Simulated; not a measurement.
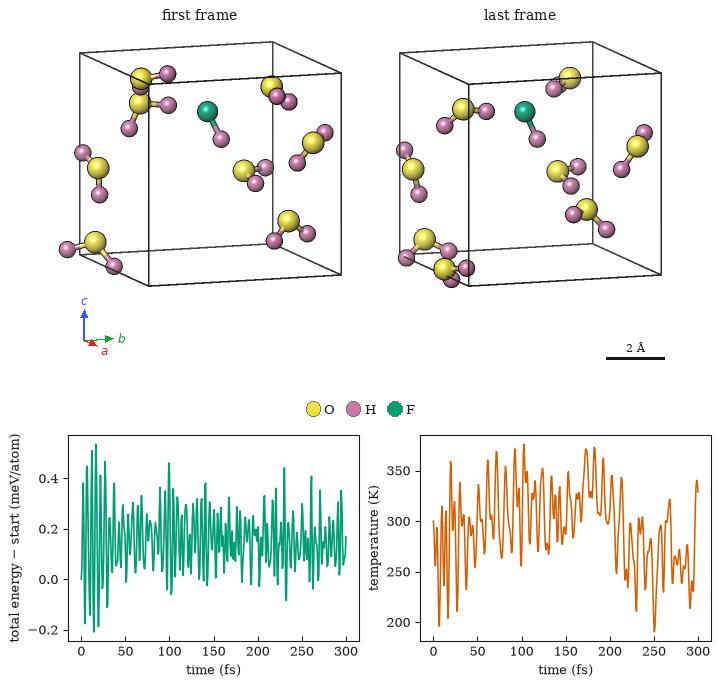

A Born-Oppenheimer molecular dynamics run of a periodic cell with 8 H2O + 1 HF at 0.765 g/cm³, 300 fs long. It starts from the last geometry of an earlier run, with fresh velocities. The picture is a ball-and-stick view of the simulation cell, seen slightly off an axis.

All numbers below come from DFT PBEsol, scalar-relativistic, plane waves, PAW. Settings: plane-wave cutoff 420 eV; k-point mesh 1 × 1 × 1; Fermi-Dirac smearing 0.05 eV; constant energy (NVE); velocities drawn for 300 K; time step 0.75 fs.

Input
```yaml
crystal:
  lattice:
    - [7.088668, 0.0, 0.0]
    - [0.0, 7.088668, 0.0]
    - [0.0, 0.0, 7.088668]
  atoms:
    - { symbol: O, position: [0.87700532, 0.67744176, 0.92761455] }
    - { symbol: H, position: [0.83656645, 0.78152679, 0.84037065] }
    - { symbol: H, position: [1.01012573, 0.6576018, 0.90211921] }
    - { symbol: O, position: [0.31008823, 0.73587948, 0.41989168] }
    - { symbol: H, position: [0.43673593, 0.75066119, 0.37588526] }
    - { symbol: H, position: [0.23961013, 0.87198556, 0.41725707] }
    - { symbol: O, position: [0.23564878, 0.22334917, 0.77185151] }
    - { symbol: H, position: [0.25858443, 0.36182942, 0.75737297] }
    - { symbol: H, position: [0.20936824, 0.17650519, 0.64457604] }
    - { symbol: O, position: [0.67277884, 0.83773618, 0.22189531] }
    - { symbol: H, position: [0.63456321, 0.94910685, 0.14686747] }
    - { symbol: H, position: [0.73252715, 0.74275093, 0.13747611] }
    - { symbol: O, position: [0.10009998, 0.05437727, 0.43873655] }
    - { symbol: H, position: [0.078182, 0.06916965, 0.30235455] }
    - { symbol: H, position: [-0.01920432, 0.01684651, 0.49761634] }
    - { symbol: O, position: [0.57221783, 0.10882255, -0.04897385] }
    - { symbol: H, position: [0.64413721, 0.22049175, -0.01960674] }
    - { symbol: H, position: [0.45335925, 0.1482493, -0.10910058] }
    - { symbol: O, position: [0.05967741, 0.05332382, 0.06540174] }
    - { symbol: H, position: [0.12188372, 0.12892477, -0.0489449] }
    - { symbol: H, position: [0.00557319, -0.07215955, 0.02740704] }
    - { symbol: O, position: [0.77130401, 0.93053983, 0.61938668] }
    - { symbol: H, position: [0.675126, 1.02594383, 0.64927454] }
    - { symbol: H, position: [0.71051467, 0.86986738, 0.51324086] }
    - { symbol: F, position: [0.24368919, 0.57057001, 0.71216382] }
    - { symbol: H, position: [0.28152984, 0.6276252, 0.57805441] }
basis:
  ecutwfc: 420.0
kpoints:
  mp_grid: { grid: [1, 1, 1] }
hamiltonian:
  xc: pbesol
scf:
  occupations: { method: fermi_dirac, width: 0.05 }
  lower_state_search: "off"
md:
  timestep: 0.75
  n_steps: 400
  ensemble: nve
  temperature: 300.0
  initial_velocities: maxwell_boltzmann
  seed: 462298
```

Launched with:
```bash
dft run input.yaml --threads 1 --pin off --max-ram 3072MiB --backend cpu --events-out ev --progress --plain --runs-dir out
```

Question: Is this trajectory numerically sound?

Answer: The total energy stays between −0.21 and 0.54 meV per atom of its start. A straight-line fit has a slope that amounts to −0.017 meV per atom over 300 fs (under 0.1 % of the mean kinetic energy), and the ripple about it is 2.5 % of the kinetic energy's fluctuation. With a drift under 2 % and a ripple under 7 %, the integration is accurate. Over the second half the temperature averages 290 K (spread ±40 K). The potential energy still changes at the end, so equilibrium isn't shown. The potential energy in the second half lies on average 1.4 meV per atom above the first frame.

Limits of the set-up: the periodic images lie only 7.1 Å apart, so the values are limited by the cell's size.

The run took 7.4 min on 1 thread of Intel(R) Xeon(R) Platinum 8488C (Sapphire Rapids), on a shared host, peak memory 0.46 GiB.
